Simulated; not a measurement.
Consider Lu.

```
Lu
1.0
     4.82275    0.00000    0.00000
     0.00000    4.82275    0.00000
     0.00000    0.00000    4.82275
Lu
4
Cartesian
  0.0000 0.0000 0.0000
  2.4114 2.4114 0.0000
  2.4114 0.0000 2.4114
  0.0000 2.4114 2.4114
```

Space group Fm-3m; a structure generated by program, which may or may not match a known phase; changed on purpose from its base cell (volume × 0.97); computed without spin polarisation.

Method: DFT PBE, scalar-relativistic, plane waves, PAW.

### What will maps of the valence pseudo-density and electron localisation function show?

Lu–Lu (3.41 Å): the density is about 0.12 e/Å³ at the midpoint; the ELF is about 0.25 at the midpoint; no localised pair shows between them.

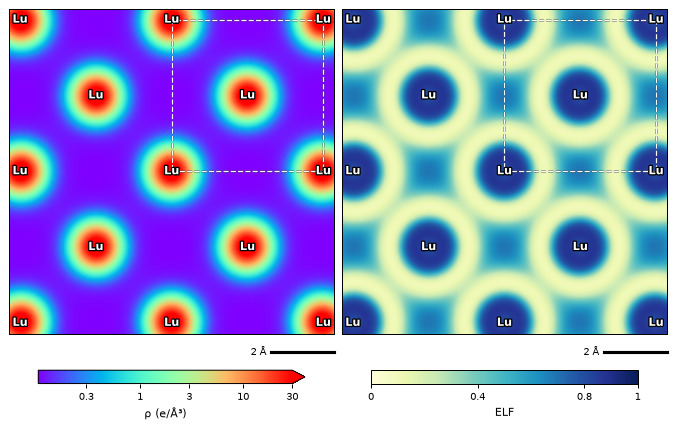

Computed valence pseudo-density and electron localisation function on the (010) plane of the conventional cell, in this order. 

Core electrons are frozen (PAW), and the valence fields are smoothed inside the atomic spheres.

Timing: the PBE single point behind this needed 20 s of wall time on one thread of Arm Neoverse N1, with a peak memory of 0.38 GiB. Launch command: `dft run input.yaml --threads 1 --pin off --max-ram 2560MiB --backend cpu --events-out ev --progress --plain --runs-dir out`. The host was shared with other jobs. The program was a development build.
